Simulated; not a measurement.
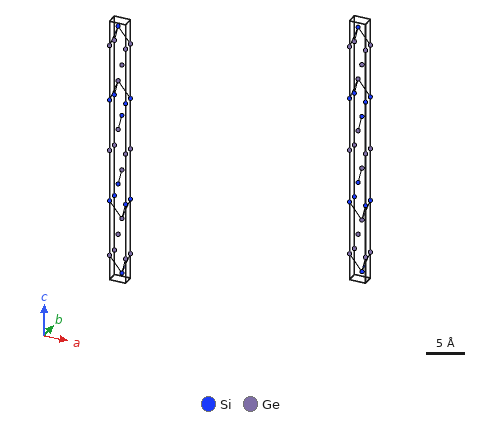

Two geometries of solid Si2Ge3 (a generated structure, set up in R-3m), drawn at one scale. One is the start of a relaxation, the other its converged end. A ball-and-stick model of the conventional cell (3 times the calculation's cell), seen slightly off an axis. Lengths and directions refer to the drawn axes.

Theory: DFT PBE, scalar-relativistic, plane waves, PAW. Set-up: plane-wave cutoff 420 eV; k-point mesh 12 × 12 × 12; occupations gaussian; smearing width 0.1 eV; no spin polarisation; cell and atoms relaxed; force threshold 0.01 eV/Å; at most 80 steps.

Q: Which one is relaxed?

A: The left one is the relaxed one. The largest moves relative to the cell, 0.21 Å, are those of Ge atoms. By element the largest moves are Ge 0.21 Å, Si 0.18 Å. The drawn cell changes as follows: a = b 2.922 → 2.932 Å (+0.3 %), c 35.792 → 35.739 Å (−0.1 %); the volume changes by +0.5 %. Near-neighbour distances that change, for instance: Ge–Si 2.922 → 2.898 Å. The space group stays R-3m (No. 166). Over 4 accepted moves (6 points after the start) the energy falls by 44.5 meV per atom. Largest force component: 0.45 eV/Å at the start, 0.0014 eV/Å at the end. Pressure: 0.59 GPa at the start and −0.02 GPa at the end. The line search rejected the trial step at point 2 of the run, counted from 0. The SCF was repeated once at an unchanged geometry on a basis and grid sized afresh for the cell, which shifted the energy by less than 0.05 meV per atom at most. The run took 4.2 min on 1 thread of Intel(R) Xeon(R) Processor @ 2.70GHz (shared host), peak memory 0.71 GiB.
